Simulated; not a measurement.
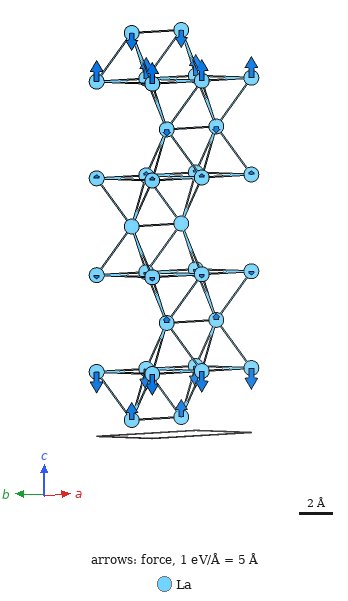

Starting geometry of a slab of composition La (cut from the P6_3/mmc phase) with the computed forces as blue arrows. A ball-and-stick model of the 2 × 1 repeat of the cell, outlined in the plane, without the vacuum, seen from a free direction.

The slab is the (0 0 1) face of La.

Theory: DFT r2SCAN, scalar-relativistic, plane waves, PAW.

Input file:
```yaml
crystal:
  lattice:
    - [3.7825490782, 0.0, 0.0]
    - [-1.8912745391, 3.2757835928, 0.0]
    - [0.0, 0.0, 39.0772971902]
  atoms:
    - { symbol: La, position: [0.3333333333, 0.6666666667, 0.1919272964] }
    - { symbol: La, position: [0.0, 0.0, 0.2689454723] }
    - { symbol: La, position: [0.6666666667, 0.3333333333, 0.3459636482] }
    - { symbol: La, position: [0.0, 0.0, 0.4229818241] }
    - { symbol: La, position: [0.3333333333, 0.6666666667, 0.5] }
    - { symbol: La, position: [0.0, 0.0, 0.5770181759] }
    - { symbol: La, position: [0.6666666667, 0.3333333333, 0.6540363518] }
    - { symbol: La, position: [0.0, 0.0, 0.7310545277] }
    - { symbol: La, position: [0.3333333333, 0.6666666667, 0.8080727036] }
basis:
  ecutwfc: 500
kpoints:
  mp_grid: { grid: [9, 9, 1] }
hamiltonian:
  xc: r2scan
scf:
  occupations: { method: gaussian, width: 0.1 }
output:
  forces: true
  eigenvalues: true
  write_density: true
  write_potential: true
  elf: true
  volumetric_format: npy
relax:
  adjacent_minimum: "off"
  f_tol: 0.02
  max_steps: 60
efield:
  axis: 3
  dipole_correction: true
  ramp_width: 0.04
```

Launched with:
```bash
dft run input.yaml --threads 4 --pin off --max-ram 10240MiB --backend cpu --events-out ev --progress --plain --runs-dir out
```

**What follows when this structure is relaxed?**

It isn't relaxed: the largest force vector, on La atoms, is 0.27 eV/Å. The final displacements follow the starting forces only in part (cosine between the two patterns 0.82). The largest moves relative to the structure's centre, 0.13 Å, are those of La1 and La9. La9 goes along the normal (−c). The lattice vectors keep their values. Some distances before and after: La1–La2 3.719 → 3.590 Å, La2–La3 3.719 → 3.769 Å, La3–La4 3.719 → 3.682 Å, La4–La5 3.719 → 3.731 Å. After 2 geometry steps the energy has fallen by 42.4 meV per cell of the calculation. The largest force component goes from 0.27 to 0.013 eV/Å. Cost: 49 s on 4 threads of Intel(R) Xeon(R) 6975P-C (Granite Rapids), on a shared host, peak memory 2.1 GiB.
